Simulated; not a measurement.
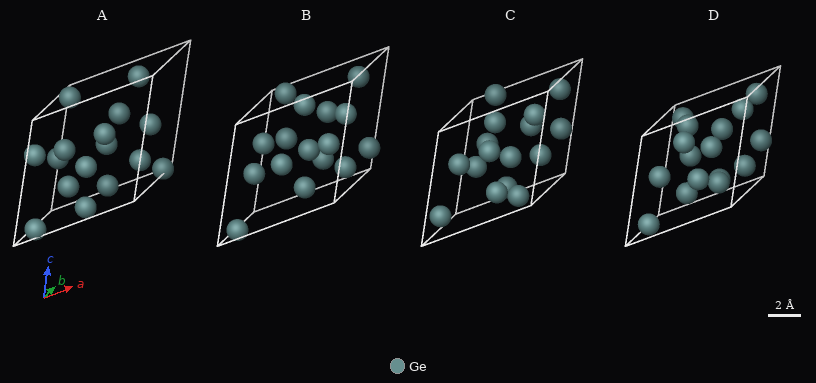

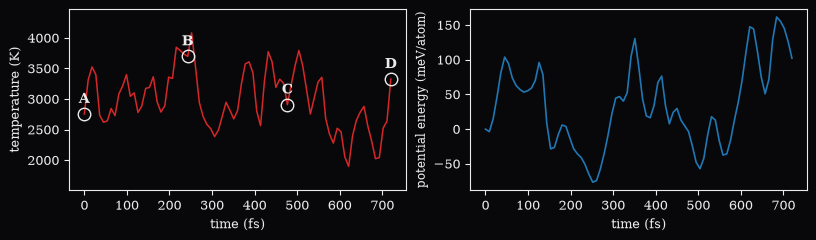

A Born-Oppenheimer molecular dynamics run of a 16-atom cell of Ge, 720 fs long. It starts from the last geometry of an earlier run, with fresh velocities. Frames (A at 0 fs, B at 243 fs, C at 477 fs, D at 720 fs) and the history of the run. A spheres-only model of the reduced simulation cell, seen slightly off an axis. Atoms that leave the cell re-enter on the other side. Lengths and directions refer to the drawn axes.

All numbers below come from an electronic-structure code, DFT PBE-D3(BJ), scalar-relativistic, plane waves, PAW. Set-up: plane-wave cutoff 420 eV; k-point mesh 2 × 2 × 2; Fermi-Dirac smearing 0.36 eV; volume 1.15 times that of the reference cell; Langevin thermostat and barostat (NPT); set temperature 2940 K; time step 9 fs; friction 0.005 per fs; target pressure 20 GPa.

Describe the run.

Answer. In the second half of the run the atoms are, in the root-mean-square, this far from where they began (common drift taken out): Ge 2.13 Å. That is a large part of the typical shortest distance between atoms in the first frame, about 2.5 Å and still growing: the atoms leave their places as in a liquid. Over the second half the temperature averages 2916 K (spread ±515 K). The pressure hasn't settled at its target of 20.0 GPa. The potential energy in the second half lies on average 45.4 meV per atom above the first frame. The mean pressure there is 13.8 GPa. The volume ends −33.0 % from the start. The time step of 9 fs is long for the fastest vibrations here (lightest element germanium).

Limits of the set-up: the k-point mesh may be coarse for a cell with partly filled bands.

Timing: the PBE-D3(BJ) dynamics run behind this (16 atoms in its input) needed 14 min (wall time) on 2 threads of Intel Xeon Platinum 8488C (Sapphire Rapids). Command: `dft run input.yaml --threads 2 --pin off --max-ram 5120MiB --backend cpu --events-out ev --progress --plain --runs-dir out`. The host was shared, and the program was a development build.
